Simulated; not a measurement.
## Mending a geometry relaxation on Cr

System: Cr (P6/mmm, 3 atoms in the cell).
Method of run A: DFT, PBE, plane waves, PAW.

Text and figures count atoms from 1; the logs count them from 0 in places.

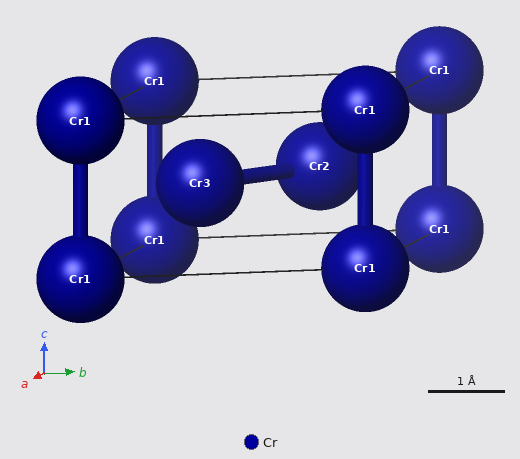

**Figure 1.** The starting structure (ball-and-stick view of the cell of the calculation, seen slightly off an axis; atoms are numbered from 1 in the order of the input). Near neighbours in the crystal (not all of them lie inside the picture): Cr has 2 Cr at 2.11 Å; Cr has 5 Cr at 2.11 to 2.25 Å.

**Input file, run A**
```yaml
crystal:
  lattice:
    - [3.896682479, 0.0, 0.0]
    - [-1.9483412395, 3.3746260173, 0.0]
    - [0.0, 0.0, 2.108986199]
  atoms:
    - { symbol: Cr, position: [0.0, 0.0, 0.0], spin: 2.0 }
    - { symbol: Cr, position: [0.3333333333, 0.6666666667, 0.5], spin: 2.0 }
    - { symbol: Cr, position: [0.6666666667, 0.3333333333, 0.5], spin: 2.0 }
magnetization:
  spin_polarized: true
kpoints:
  mp_grid: { grid: [10, 10, 14] }
scf:
  occupations: { method: fermi_dirac, width: 0.3 }
  n_extra_bands: 0
  max_iter: 80
hamiltonian:
  xc: pbe
  pseudopotentials: { kind: paw }
output:
  forces: true
  stress: true
relax:
  f_tol: 0.005
  max_steps: 30
  cell: { stress_tol: 0.13, fix: [volume] }
```

Launched with:
```bash
dft run input.yaml --threads 2 --pin off --max-ram 6144MiB --backend cpu --events-out ev --progress --plain --runs-dir out
```

Hardware: 2 threads of AMD EPYC (Zen 5), 16 GiB of memory available, shared host.

**Output (run A)**
```
Error: inconsistent input (scf.n_extra_bands): n_bands = 21 cannot host the net starting moment |Σ_I m_I| = 6.0000 μB: with N_el = 42 the majority spin channel must hold (N_el + |M|)/2 = 24.0000 electrons at no more than one per band — at least 24 bands (21 bands cap the reachable moment at 2·n_bands − N_el = 0.0000 μB); raise scf.n_extra_bands until at least 24 bands are solved (omitted, it auto-derives to 30)
```

> Diagnose this run and give a change of the input that cures it.

This input holds a deliberate fault: too few bands (`scf.n_extra_bands` and `scf.occupations`). Smearing needs empty bands above the Fermi level. The program refused the input: “inconsistent input (scf.n_extra_bands): n_bands = 21 cannot host the net starting moment |Σ_I m_I| = 6.0000 μB: with N_el = 42 the majority spin channel must hold (N_el + |M|)/2 = 24.0000 electrons at no more than one per band — at least 24 bands (21 bands cap the reachable moment at 2·n_bands − N_el = 0.0000 μB) …”

A run of the same system that converges differs from this input as follows (lines with − go, lines with + come):
```diff
-  occupations: { method: fermi_dirac, width: 0.3 }
-  n_extra_bands: 0
-  max_iter: 80
+  occupations: { method: fermi_dirac, width: 0.1 }
```

**Output, shortened to warnings, some set-up lines, iterations and results (run B)**
```
WARN: the starting moments were not kept: the SCF closed with an absolute magnetisation of 5.5e-6 μB, where they sum to 6 μB in size (3 sites). That is at most 0.1 of that sum. Measured as dr2_m measures the in/out step, that magnetisation stands 1.1e-11 eV from none, at or under the dr2_threshold of 1.0e-7 eV: it is no larger than a step whose dr2_m would equal this threshold. The system may …
Basis set: ecut = 420 eV, 571 PW (Γ), exchange–correlation on 54×54×30 points (8 copies of the dense FFT grid, shifted against one another)
Symmetry: 24 space group operations
k-points: 112 of 1400
Initial density: superposition of atomic densities (chi_scale 0.1, normalization cell)
[...]
SCF iter   1: F=—  HF=-10133.880027 eV  |F-HF|=—  |Δ(HF+E_count)|=         —  Δρ=1.91e-1 (↑1.91e-1 ↓7.20e-2)  dr2=9.85e0  dr2_m=2.28e0  M=2.810 μB ∫|m|=2.810 μB  β_m=0.30  …
SCF iter   2: F=—  HF=-10129.780234 eV  |F-HF|=—  |Δ(HF+E_count)|=    4.10e0  Δρ=1.23e-1 (↑1.23e-1 ↓5.29e-2)  dr2=3.42e0  dr2_m=1.27e0  M=2.587 μB ∫|m|=2.587 μB  β_m=0.54  …
SCF iter   3: F=—  HF=-10129.612087 eV  |F-HF|=—  |Δ(HF+E_count)|=   1.68e-1  Δρ=3.55e-2 (↑3.55e-2 ↓3.20e-2)  dr2=4.16e-2  dr2_m=2.70e-1  M=1.831 μB ∫|m|=1.831 μB  β_m=0.77  …
SCF iter   4: F=—  HF=-10130.352076 eV  |F-HF|=—  |Δ(HF+E_count)|=         —  Δρ=3.94e-2 (↑3.94e-2 ↓3.29e-2)  dr2=3.66e-2  dr2_m=3.25e-1  M=0.389 μB ∫|m|=0.407 μB  β_m=0.77  …
SCF iter   5: F=—  HF=-10130.353362 eV  |F-HF|=—  |Δ(HF+E_count)|=   1.29e-3  Δρ=2.36e-2 (↑1.77e-2 ↓2.36e-2)  dr2=2.60e-1  dr2_m=5.93e-2  M=0.215 μB ∫|m|=0.225 μB  β_m=0.87  …
[... 34 lines ...]
SCF iter   4: F=—  HF=-10130.322523 eV  |F-HF|=—  |Δ(HF+E_count)|=  7.28e-10  Δρ=3.13e-7 (↑3.13e-7 ↓3.03e-7)  dr2=3.50e-11  dr2_m=5.71e-12  M=0.000 μB ∫|m|=0.000 μB  β_m=0.66 …
SCF iter   5: F=—  HF=-10130.322523 eV  |F-HF|=—  |Δ(HF+E_count)|=  6.51e-10  Δρ=1.92e-7 (↑1.24e-7 ↓1.92e-7)  dr2=1.79e-11  dr2_m=1.07e-12  M=0.000 μB ∫|m|=0.000 μB  β_m=0.67 …
SCF iter   6: F=-10130.322523 eV  HF=-10130.322523 eV  |F-HF|=0.00e0  |Δ(HF+E_count)|=  1.49e-10  Δρ=5.45e-8 (↑5.26e-8 ↓5.45e-8)  dr2=2.56e-12  dr2_m=4.52e-14  M=0.000 μB …
SCF 4 converged in 6 iterations: F = -10130.322523 eV  dr2 = 2.56e-12
relax step   4: F+E_penalty+E_count = -10130.32252276 eV  Δ(F+E_penalty+E_count) = -5.292e-6 eV  max|allowed force component| = 6.908e-16 eV/Å  Δτ_max = 0.0000 Å  P = +97.462 …
basis re-selected at this cell: Δ(F+E_penalty+E_count) = -5.292e-6 eV, ΔP = +0.002 GPa vs the last step (what re-selecting the basis moved, of the pressure what is left beyond the Pulay correction that the steps carried, after the strain that the cell walked since its last selection, with what the …
SCF converged after 6 iterations
Magnetization: 0.0000 μB (21.0000 up, 21.0000 down)
Absolute magnetization: 0.0000 μB (∫|ρ↑−ρ↓|, with the PAW one-centre terms)
Spin contamination: 0.0000 ħ² per cell (⟨S²⟩ above its minimum at these occupations)
Per-site moments (μB) at R_I (Å): [(-1.205238960994707e-7, 0.8743218049659714), (2.446332082285344e-7, 0.8743218049659714), (2.446332083430588e-7, 0.8743218049659714)]
Free energy (F): -10130.322523 eV
Harris-Foulkes:  -10130.322523 eV  (|F-HF|=0.00e0)
Internal energy: -10130.200506 eV  (E = F + TS)
E sigma→0 (E₀):  -10130.261514 eV
Entropy (-TS):   -0.122017 eV (-40.672 meV/atom)
Fermi energy:    24.942067 eV
--- Per-component energies (eV) ---
  E_band       = -205.443408
  E_kinetic    = 1057.809664
  E_local      = -2979.357300  (includes V_loc(G=0)·N_el)
  E_nonlocal   = 249.005181
  E_hartree    = 1374.956005
  E_xc         = -427.632187
  E_vxc        = -546.375320  (∫ρ·V_xc dr)
  E_paw        = -3595.593611  (= ΣΔE_a)
  E_vpaw       = -736.438828  (= ΣTr[D̂ρ^β])
  E_aug_tail   = 0.001263  (compensation charges beyond the density's cutoff)
  E_ewald      = -5809.389521
  E_smearing   = -0.122017  (= −TS)
  E_closure    = 0.000000  (closes the sum)
  Σ components = -10130.322523   (vs F -10130.322523, Δ=0.00e0)
--- Forces (eV/Å), atoms counted from 1 ---
  atom   1  Cr    -0.00000000     0.00000000     0.00000000
  atom   2  Cr    -0.00000000    -0.00000000     0.00000000
  atom   3  Cr    -0.00000000     0.00000000     0.00000000
  max |Σ_I F_I| component: 7.40e-17 eV/Å
--- Stress (GPa, compression-positive) ---
       97.441897       0.000000       0.000000
        0.000000      97.441897       0.000000
        0.000000       0.000000      97.500964
  P = ⅓ Tr σ = 97.4616 GPa (974.616 kbar)
--- Relaxed structure (3 steps of the walk, 3 accepted, 1 SCFs on fresh bases) ---
  F+E_penalty+E_count = -10130.32252276 eV   max|allowed force component| = 6.908e-16 eV/Å   (the final SCF, on the basis selected at the relaxed cell)
  cell:  # Å, volume = 27.7328 Å³
[...]
```

**The two runs side by side**

```csv
quantity,run A,run B
outcome,refused,converged
free energy per atom (eV),–,−3376.7742
net moment of the cell (μB),–,0.00
absolute moment of the cell (μB),–,0.00
pressure (GPa),–,97.46
volume per atom (Å³),–,9.24
largest force (eV/Å),–,0.000
SCF iterations,–,36
irreducible k-points,–,112
```

Notes on run B: The program warns: starting moments were lost or changed. The cell is under a pressure of 97 GPa at this level, so it is not at its volume of zero pressure.
